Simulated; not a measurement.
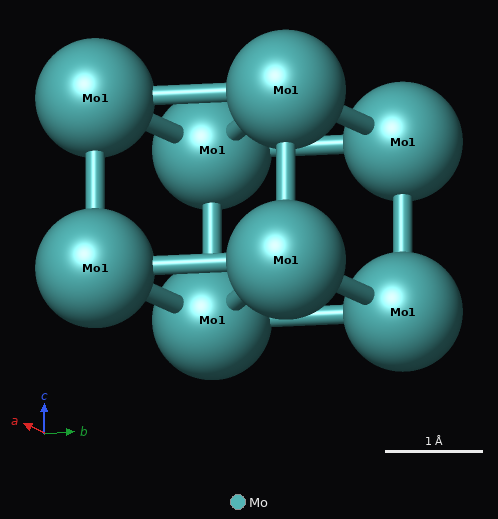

Figure 1. The structure as given in the input (ball-and-stick view of the cell of the calculation, seen at an oblique angle; atoms are numbered from 1 in the order of the input). An atom can appear more than once, as a periodic image.

# Geometry relaxation, with input and output: Mo

System: Mo (P6/mmm, 1 atom in the cell).
Method: DFT, PBEsol, PAW with the program's default frozen-core files, scalar-relativistic, no spin polarisation.

The structure was built on a prototype by a generator; it need not be a known phase. Its volume is 0.42 times that of the source entry. It belongs to a series of runs on one base structure; here: simple_hexagonal relaxed under pressure, PAW files. Figures and captions count atoms from 1; the log counts them from 0 in places.

## What the program printed
```
Engine: dft, x86_64-unknown-linux-gnu
Pseudopotentials: kind: paw
Pseudopotential: Mo, paw, valence charge 14, recommended cutoff 420 eV (normal), Mo.paw
Functional definition: PBEsol
  exchange = pbesol_x
  correlation = pbesol_c
Crystal: 1 atoms, lattice volume = 6.390 Å³
Basis set: ecut = 420 eV, 133 PW (Γ), exchange–correlation on 30×30×30 points (8 copies of the dense FFT grid, shifted against one another)
Bands: 11, of which v1, the nominal top of the filled ones, is band 7 counted from 1 (6 counted from 0)
Symmetry: 24 space group operations
Space group: P6/mmm (ITA 191), of the structure as read, at distance tolerance 1.9e-5 Å
k-points: 572 of 9680
Non-local potential: Mo, projectors of the file, l = 0: 3, l = 1: 2, l = 2: 2, l = 3: 1
PAW form: soft (Blöchl's): semilocal exchange-correlation on the pseudo side does not see the compensation charge
PAW frozen core: Mo, regenerated for the run's functional, and the local potential with it (the file was generated under x = pbe(κ = 0.804, μ = 0.2195149727645171), c = pbe(β = 0.06672455060314922))
PAW one-centre angular grid: Mo, 590 points (default); XC on 64 Gauss nodes
Initial density: superposition of atomic densities (neutral atoms: chi_scale 0, normalization atom), corrected by the library's trained network
Initial wavefunctions: pseudopotential atomic-orbital guess
Functional: x = pbesol(κ = 0.804, μ = 0.12345679012345678), c = pbesol(β = 0.046)
SCF iter   1: F=—  HF=-4885.755869 eV  |F-HF|=—  |Δ(HF+E_count)|=         —  Δρ=6.83e-1  dr2=1.79e1  ethr=1.77e-3  ⟨swp⟩=5.9  Hψ=44712  notcnv=0
preconditioner: auto → none  [metal: Δε(μ)=0.046 eV  Ē_g=35.334 eV  σ=0.100 eV  W_gap=0.12  n_scr=0 (ndim 8)  ℏωp=50.9 eV  f_vac=0.000  D(μ)=0.47/eV (n_scr^D=2)]
SCF iter   2: F=—  HF=-4878.079654 eV  |F-HF|=—  |Δ(HF+E_count)|=    7.68e0  Δρ=2.58e-1  dr2=1.67e0  ethr=1.77e-3  ⟨swp⟩=4.1  Hψ=21745  notcnv=0
SCF iter   3: F=—  HF=-4877.480399 eV  |F-HF|=—  |Δ(HF+E_count)|=   5.99e-1  Δρ=5.15e-2  dr2=4.29e-2  ethr=1.77e-3  ⟨swp⟩=3.0  Hψ=14824  notcnv=0
SCF iter   4: F=—  HF=-4877.471803 eV  |F-HF|=—  |Δ(HF+E_count)|=   8.60e-3  Δρ=3.33e-3  dr2=1.41e-4  ethr=3.06e-4  ⟨swp⟩=1.1  Hψ=7956  notcnv=0
SCF iter   5: F=—  HF=-4877.471879 eV  |F-HF|=—  |Δ(HF+E_count)|=   7.62e-5  Δρ=5.48e-4  dr2=8.13e-6  ethr=1.00e-6  ⟨swp⟩=2.1  Hψ=9972  notcnv=0
SCF iter   6: F=—  HF=-4877.471879 eV  |F-HF|=—  |Δ(HF+E_count)|=   1.21e-7  Δρ=7.20e-5  dr2=1.48e-7  ethr=5.81e-8  ⟨swp⟩=2.0  Hψ=10326  notcnv=0
SCF iter   7: F=-4877.471879 eV  HF=-4877.471879 eV  |F-HF|=1.11e-9  |Δ(HF+E_count)|=   7.31e-8  Δρ=7.48e-6  dr2=1.65e-9  ethr=7.14e-10  ⟨swp⟩=10.2  Hψ=48603  notcnv=0
SCF 1 converged in 7 iterations: F = -4877.471879 eV  dr2 = 1.65e-9
  greatest PAW one-centre occupation: 1.037 electrons in one spin orbital (limit 2), on the Mo atom at site 0 (counted from 0), in its partial waves of l = 1
relax step   1: F+E_penalty+E_count = -4877.47187878 eV  Δ(F+E_penalty+E_count) = +0.000e0 eV  max|allowed force component| = 0.000e0 eV/Å  Δτ_max = 0.0000 Å  P = +1386.080 GPa  Ω = 6.390 Å³  (7 SCF iters, accepted)
Crystal: 1 atoms, lattice volume = 6.821 Å³
Basis set: ecut = 420 eV, 145 PW (Γ), exchange–correlation on 30×30×30 points (8 copies of the dense FFT grid, shifted against one another)
Initial density: handed on by an earlier stage of this run
Initial wavefunctions: those handed on with the density
iter 1 solved again at ethr=5.49e-5 eV; its pass at ethr=3.10e-3 eV (dr2=7.69e-3 eV) is discarded
SCF iter   1: F=—  HF=-4880.832546 eV  |F-HF|=—  |Δ(HF+E_count)|=         —  Δρ=1.33e-2  dr2=7.61e-3  ethr=5.49e-5  ⟨swp⟩=1.0  Hψ=47495  notcnv=0
preconditioner: auto → none  [metal: Δε(μ)=0.024 eV  Ē_g=33.153 eV  σ=0.100 eV  W_gap=0.06  n_scr=0 (ndim 8)  ℏωp=49.3 eV  f_vac=0.000  D(μ)=0.39/eV (n_scr^D=0)]
SCF iter   2: F=—  HF=-4880.833450 eV  |F-HF|=—  |Δ(HF+E_count)|=   9.04e-4  Δρ=3.80e-3  dr2=4.29e-4  ethr=5.44e-5  ⟨swp⟩=2.7  Hψ=9864  notcnv=0
SCF iter   3: F=—  HF=-4880.834654 eV  |F-HF|=—  |Δ(HF+E_count)|=   1.20e-3  Δρ=6.72e-4  dr2=6.42e-6  ethr=3.06e-6  ⟨swp⟩=2.3  Hψ=10022  notcnv=0
SCF iter   4: F=—  HF=-4880.834751 eV  |F-HF|=—  |Δ(HF+E_count)|=   9.62e-5  Δρ=9.46e-5  dr2=1.20e-7  ethr=4.59e-8  ⟨swp⟩=2.0  Hψ=10194  notcnv=0
SCF iter   5: F=-4880.834751 eV  HF=-4880.834751 eV  |F-HF|=2.28e-9  |Δ(HF+E_count)|=   2.02e-8  Δρ=8.42e-6  dr2=2.82e-9  ethr=7.14e-10  ⟨swp⟩=9.6  Hψ=42158  notcnv=0
SCF 2 converged in 5 iterations: F = -4880.834751 eV  dr2 = 2.82e-9
  greatest PAW one-centre occupation: 1.030 electrons in one spin orbital (limit 2), on the Mo atom at site 0 (counted from 0), in its partial waves of l = 1
relax step   2: F+E_penalty+E_count = -4880.83475054 eV  Δ(F+E_penalty+E_count) = -3.363e0 eV  max|allowed force component| = 0.000e0 eV/Å  Δτ_max = 0.0000 Å  P = +1123.082 GPa  Ω = 6.821 Å³  energy of the carried Pulay correction = -9.888e-4 eV  (5 SCF iters, dr2 threshold 1.00e-7 eV, rejected (line search))
Crystal: 1 atoms, lattice volume = 6.525 Å³
iter 1 solved again at ethr=2.10e-5 eV; its pass at ethr=3.10e-3 eV (dr2=2.94e-3 eV) is discarded
SCF iter   1: F=—  HF=-4878.600751 eV  |F-HF|=—  |Δ(HF+E_count)|=         —  Δρ=8.82e-3  dr2=3.07e-3  ethr=2.10e-5  ⟨swp⟩=1.0  Hψ=46942  notcnv=0
preconditioner: auto → none  [metal: Δε(μ)=0.012 eV  Ē_g=33.911 eV  σ=0.100 eV  W_gap=0.03  n_scr=0 (ndim 8)  ℏωp=50.4 eV  f_vac=0.000  D(μ)=0.38/eV (n_scr^D=0)]
SCF iter   2: F=—  HF=-4878.601313 eV  |F-HF|=—  |Δ(HF+E_count)|=   5.61e-4  Δρ=2.54e-3  dr2=1.79e-4  ethr=2.10e-5  ⟨swp⟩=2.7  Hψ=9846  notcnv=0
SCF iter   3: F=—  HF=-4878.601859 eV  |F-HF|=—  |Δ(HF+E_count)|=   5.47e-4  Δρ=4.23e-4  dr2=2.36e-6  ethr=1.28e-6  ⟨swp⟩=2.3  Hψ=10067  notcnv=0
SCF iter   4: F=—  HF=-4878.601901 eV  |F-HF|=—  |Δ(HF+E_count)|=   4.11e-5  Δρ=6.33e-5  dr2=5.00e-8  ethr=1.69e-8  ⟨swp⟩=2.0  Hψ=10275  notcnv=0
SCF iter   5: F=—  HF=-4878.601901 eV  |F-HF|=—  |Δ(HF+E_count)|=   2.96e-8  Δρ=6.10e-6  dr2=1.38e-9  ethr=1.21e-11  ⟨swp⟩=9.0  Hψ=40905  notcnv=0
SCF iter   6: F=-4878.601901 eV  HF=-4878.601901 eV  |F-HF|=4.55e-12  |Δ(HF+E_count)|=  7.24e-10  Δρ=5.38e-7  dr2=5.53e-12  ethr=9.87e-12  ⟨swp⟩=4.9  Hψ=31406  notcnv=0
SCF 3 converged in 6 iterations: F = -4878.601901 eV  dr2 = 5.53e-12
  greatest PAW one-centre occupation: 1.035 electrons in one spin orbital (limit 2), on the Mo atom at site 0 (counted from 0), in its partial waves of l = 1
relax step   3: F+E_penalty+E_count = -4878.60190054 eV  Δ(F+E_penalty+E_count) = -1.130e0 eV  max|allowed force component| = 0.000e0 eV/Å  Δτ_max = 0.0000 Å  P = +1296.271 GPa  Ω = 6.525 Å³  energy of the carried Pulay correction = -3.168e-4 eV  (6 SCF iters, accepted)
Crystal: 1 atoms, lattice volume = 6.519 Å³
iter 1 solved again at ethr=1.35e-8 eV; its pass at ethr=3.10e-3 eV (dr2=1.89e-6 eV) is discarded
SCF iter   1: F=—  HF=-4878.554737 eV  |F-HF|=—  |Δ(HF+E_count)|=         —  Δρ=1.84e-4  dr2=1.37e-6  ethr=1.35e-8  ⟨swp⟩=2.6  Hψ=44455  notcnv=0
preconditioner: auto → none  [metal: Δε(μ)=0.011 eV  Ē_g=33.908 eV  σ=0.100 eV  W_gap=0.03  n_scr=0 (ndim 8)  ℏωp=50.4 eV  f_vac=0.000  D(μ)=0.38/eV (n_scr^D=0)]
SCF iter   2: F=—  HF=-4878.554742 eV  |F-HF|=—  |Δ(HF+E_count)|=   4.58e-6  Δρ=5.24e-5  dr2=7.79e-8  ethr=7.14e-10  ⟨swp⟩=6.8  Hψ=37937  notcnv=0
SCF iter   3: F=-4878.554742 eV  HF=-4878.554742 eV  |F-HF|=1.62e-8  |Δ(HF+E_count)|=   2.34e-7  Δρ=8.73e-6  dr2=1.02e-9  ethr=5.56e-10  ⟨swp⟩=7.8  Hψ=33998  notcnv=0
SCF 4 converged in 3 iterations: F = -4878.554742 eV  dr2 = 1.02e-9
relax step   4: F+E_penalty+E_count = -4878.55474201 eV  Δ(F+E_penalty+E_count) = +4.716e-2 eV  max|allowed force component| = 0.000e0 eV/Å  Δτ_max = 0.0000 Å  P = +1299.990 GPa  Ω = 6.519 Å³  energy of the carried Pulay correction = -3.034e-4 eV  (3 SCF iters, dr2 threshold 1.00e-7 eV, accepted)
Initial wavefunctions: pseudopotential atomic-orbital guess (no wavefunctions were taken with the density)
iter 1 solved again at ethr=5.57e-9 eV; its pass at ethr=3.10e-3 eV (dr2=7.80e-7 eV) is discarded
SCF iter   1: F=—  HF=-4878.555026 eV  |F-HF|=—  |Δ(HF+E_count)|=         —  Δρ=2.89e-4  dr2=1.86e-7  ethr=5.57e-9  ⟨swp⟩=3.6  Hψ=59820  notcnv=0
preconditioner: auto → none  [metal: Δε(μ)=0.011 eV  Ē_g=33.907 eV  σ=0.100 eV  W_gap=0.03  n_scr=0 (ndim 8)  ℏωp=50.4 eV  f_vac=0.000  D(μ)=0.38/eV (n_scr^D=0)]
SCF iter   2: F=—  HF=-4878.555031 eV  |F-HF|=—  |Δ(HF+E_count)|=   4.73e-6  Δρ=1.44e-4  dr2=4.30e-8  ethr=1.33e-9  ⟨swp⟩=1.0  Hψ=6299  notcnv=0
SCF iter   3: F=-4878.555031 eV  HF=-4878.555031 eV  |F-HF|=7.91e-11  |Δ(HF+E_count)|=   1.60e-7  Δρ=5.25e-6  dr2=2.05e-10  ethr=1.21e-11  ⟨swp⟩=6.7  Hψ=36465  notcnv=0
SCF 5 converged in 3 iterations: F = -4878.555031 eV  dr2 = 2.05e-10
relax step   5: F+E_penalty+E_count = -4878.55503080 eV  Δ(F+E_penalty+E_count) = -2.888e-4 eV  max|allowed force component| = 0.000e0 eV/Å  Δτ_max = 0.0000 Å  P = +1299.939 GPa  Ω = 6.519 Å³  stress off target by 3.97e-1 GPa  SCF on the basis re-selected at this cell (its energy is not comparable with the rows above)  (3 SCF iters)
```

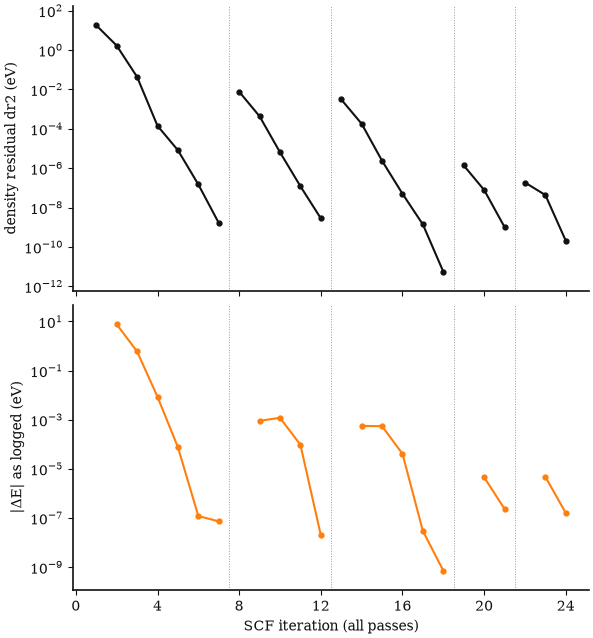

Figure 2. Convergence of the self-consistent field: density residual dr2 and size of the energy change against the SCF iteration. The dotted lines part the SCF passes of the relaxation: geometry steps, rejected trials and re-solves on a re-selected basis. The 5 passes take 3 to 7 iterations each, 24 in all.

```
basis re-selected at this cell: Δ(F+E_penalty+E_count) = -2.888e-4 eV, ΔP = -0.051 GPa vs the last step (what re-selecting the basis moved, of the pressure what is left beyond the Pulay correction that the steps carried, after the strain that the cell walked since its last selection, with what the two solves' SCF thresholds leave and, on support functions, any second-order correction that the steps lacked; it is no measure of the basis error at this ecutwfc). This SCF's stress stands 3.97e-1 GPa from its target on what of the cell is left free (relax.cell.stress_tol is 6.50e-1 GPa) and its largest allowed force component is 0.00e0 eV/Å (relax.f_tol is 5.00e-3 eV/Å): within both
SCF converged after 3 iterations
Free energy (F): -4878.555031 eV
Harris-Foulkes:  -4878.555031 eV  (|F-HF|=7.91e-11)
Internal energy: -4878.542446 eV  (E = F + TS)
E sigma→0 (E₀):  -4878.548738 eV
Entropy (-TS):   -0.012585 eV (-12.585 meV/atom)
Fermi energy:    52.679074 eV
--- Per-component energies (eV) ---
  E_band       = 343.785560
  E_kinetic    = 517.895047
  E_local      = -169.768659  (includes V_loc(G=0)·N_el)
  E_nonlocal   = 172.983251
  E_hartree    = 120.097784
  E_xc         = -199.610513
  E_vxc        = -251.372606  (∫ρ·V_xc dr)
  E_paw        = -3159.447617  (= ΣΔE_a)
  E_vpaw       = -166.147298  (= ΣTr[D̂ρ^β])
  E_aug_tail   = 0.000042  (compensation charges beyond the density's cutoff)
  E_ewald      = -2160.901079
  E_core_change = 0.209299  (= ΣΔE_core)
  E_smearing   = -0.012585  (= −TS)
  E_closure    = 0.000000  (closes the sum)
  Σ components = -4878.555031   (vs F -4878.555031, Δ=0.00e0)
--- Forces (eV/Å), atoms counted from 1 ---
  atom   1  Mo    -0.00000000     0.00000000     0.00000000
  max |Σ_I F_I| component: 1.23e-32 eV/Å
--- Stress (GPa, compression-positive) ---
     1299.709982      -0.000000       0.000000
       -0.000000    1299.709982       0.000000
        0.000000       0.000000    1300.396529
  P = ⅓ Tr σ = 1299.9388 GPa (12999.388 kbar)
--- Band table (eV; the first three rows and the last of 572) ---
  k-point 0: bands = ["-15.4712", "20.4964", "20.8013", "20.8013", "39.2576", "47.5912", "47.5912", "47.6888", "62.5560", "65.6350", "65.6350"]
  k-point 1: bands = ["-15.4032", "19.9548", "20.8402", "20.8402", "39.7967", "47.6487", "47.6487", "47.9223", "62.6386", "65.1100", "65.1100"]
  k-point 2: bands = ["-15.2022", "18.5302", "20.9544", "20.9544", "41.1605", "47.8180", "47.8180", "48.6645", "62.8848", "63.7535", "63.7535"]
  k-point 571: bands = ["-6.6118", "10.2883", "12.0590", "13.0291", "37.5025", "38.7503", "54.1960", "56.2776", "67.7317", "76.5486", "78.1956"]
--- Relaxed structure (4 steps of the walk, 3 accepted, 1 SCFs on fresh bases) ---
  F+E_penalty+E_count = -4878.55503080 eV   max|allowed force component| = 0.000e0 eV/Å   (the final SCF, on the basis selected at the relaxed cell)
  cell:  # Å, volume = 6.5189 Å³
    - [2.0000565043117366, -3.437713979026982e-35, 0.0]
    - [-1.0000282521558683, 1.7320997417382649, 0.0]
    - [0.0, 0.0, 1.8817352212943197]
  atoms:
    - { symbol: Mo, position: [0.0, 0.0, 0.0] }
```

## File rho_z.tsv
```
# z_ang	rho[e/angstrom^3]
# format = dft-planar-average/11
# lattice	2.000056504	-0.000000000	0.000000000
# lattice	-1.000028252	1.732099742	0.000000000
# lattice	0.000000000	0.000000000	1.881735221
# sites	1
# site	42	0.000000000	0.000000000	0.000000000
0.000000	3.384225e0
0.125449	3.284120e0
0.250898	2.988841e0
0.376347	2.531621e0
0.501796	1.997512e0
0.627245	1.503035e0
0.752694	1.144683e0
0.878143	9.651108e-1
1.003592	9.651108e-1
1.129041	1.144683e0
1.254490	1.503035e0
1.379939	1.997512e0
1.505388	2.531621e0
1.630837	2.988841e0
1.756286	3.284120e0
```

## File v_z.tsv
```
# z_ang	v_es[eV]	v_tot[eV]
# format = dft-planar-average/11
# xc	pbesol
# density_cutoff_ev	1680
# datasets	Mo=:simpson_from_first_knot:soft:shift=-753884
# lattice	2.000056504	-0.000000000	0.000000000
# lattice	-1.000028252	1.732099742	0.000000000
# lattice	0.000000000	0.000000000	1.881735221
# sites	1
# site	42	0.000000000	0.000000000	0.000000000
0.000000	4.548053e0	-1.696467e1
0.125449	5.727406e0	-1.557869e1
0.250898	9.128251e0	-1.157476e1
0.376347	1.433796e1	-5.370413e0
0.501796	2.067545e1	2.220106e0
0.627245	2.719057e1	1.003733e1
0.752694	3.272306e1	1.663343e1
0.878143	3.598649e1	2.040250e1
1.003592	3.598649e1	2.040250e1
1.129041	3.272306e1	1.663343e1
1.254490	2.719057e1	1.003733e1
1.379939	2.067545e1	2.220106e0
1.505388	1.433796e1	-5.370413e0
1.630837	9.128251e0	-1.157476e1
1.756286	5.727406e0	-1.557869e1
```

## Trajectory as extended XYZ (Å, eV, eV/Å), 5 frames, from step=1 to step=5
```
1
Lattice="1.9873 0.0000 0.0000 -0.9937 1.7211 0.0000 0.0000 0.0000 1.8681" Properties=species:S:1:pos:R:3:forces:R:3 step=1 energy=-4877.47188 pressure_GPa=1386.08
Mo    0.0000    0.0000    0.0000    0.0000   0.0000   0.0000
1
Lattice="2.0301 0.0000 0.0000 -1.0150 1.7581 0.0000 0.0000 0.0000 1.9112" Properties=species:S:1:pos:R:3:forces:R:3 step=2 energy=-4880.83475 pressure_GPa=1123.08 accepted=F
Mo    0.0000    0.0000    0.0000    0.0000   0.0000   0.0000
1
Lattice="2.0007 0.0000 0.0000 -1.0003 1.7326 0.0000 0.0000 0.0000 1.8822" Properties=species:S:1:pos:R:3:forces:R:3 step=3 energy=-4878.60190 pressure_GPa=1296.27
Mo    0.0000    0.0000    0.0000    0.0000   0.0000   0.0000
1
Lattice="2.0001 0.0000 0.0000 -1.0000 1.7321 0.0000 0.0000 0.0000 1.8817" Properties=species:S:1:pos:R:3:forces:R:3 step=4 energy=-4878.55474 pressure_GPa=1299.99
Mo    0.0000    0.0000    0.0000    0.0000   0.0000   0.0000
1
Lattice="2.0001 0.0000 0.0000 -1.0000 1.7321 0.0000 0.0000 0.0000 1.8817" Properties=species:S:1:pos:R:3:forces:R:3 step=5 energy=-4878.55503 pressure_GPa=1299.94
Mo    0.0000    0.0000    0.0000    0.0000   0.0000   0.0000
```

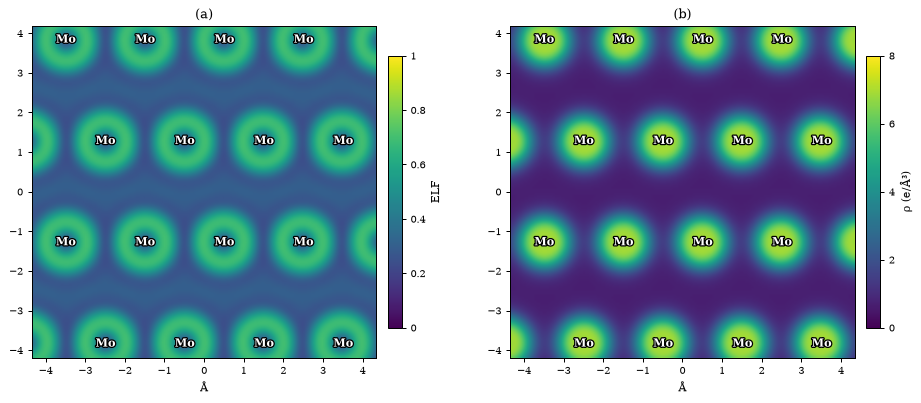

Figure 3. (a) ELF; (b) valence charge density (pseudo) on the (101) plane of the conventional cell. Atoms in the plane: Mo. Mo–Mo (2.00 Å): ρ is about 1.5 e/Å³ halfway; the ELF is about 0.25 at the midpoint; no shared electron pair. Away from the nuclei the density in this plane falls to 0.68 e/Å³ at its lowest. The strong features right at Mo lie inside the PAW spheres (semicore, d or f shells) and say nothing about bonding. In a PAW calculation such maps are meaningful between the atoms, not at the nuclei.

The run was set up as follows.

## The input
```yaml
crystal:
  lattice:
    - [1.9873415298, 0.0, 0.0]
    - [-0.9936707649, 1.7210882508, 0.0]
    - [0.0, 0.0, 1.868101038]
  atoms:
    - { symbol: Mo, position: [0.0, 0.0, 0.0] }
kpoints:
  mp_grid: { grid: [22, 22, 20] }
scf:
  occupations: { method: fermi_dirac, width: 0.1 }
hamiltonian:
  xc: pbesol
  pseudopotentials: { kind: paw }
output:
  forces: true
  stress: true
  eigenvalues: true
  write_density: true
  write_potential: true
  elf: true
  volumetric_format: npy
relax:
  f_tol: 0.005
  max_steps: 40
  cell: { p_target: 1300.0, stress_tol: 0.65 }
```

Launched with:
```bash
dft run input.yaml --threads 1 --pin off --max-ram 3584MiB --backend cpu --events-out ev --progress --plain --runs-dir out
```

## Results in brief

- outcome: converged
- space group (tolerance 0.01 Å): P6/mmm (191)
- electrons treated: 14
- free energy: −4878.5550 eV
- Fermi energy: 52.679 eV
- pressure: 1299.94 GPa
- final volume: 6.52 Å³
- largest force (length of the vector) at the end: under 0.001 eV/Å
- final cell: a = 2.000 Å, b = 2.000 Å, c = 1.882 Å, α = 90.00°, β = 90.00°, γ = 120.00°
- hardware: 1 thread of Intel Xeon (Granite Rapids), 192 GiB of memory available, shared host
- wall time: 13 s
- peak memory: 0.4 GiB

The cell was relaxed to the target pressure of the input; what is minimised is then the enthalpy E + pV.
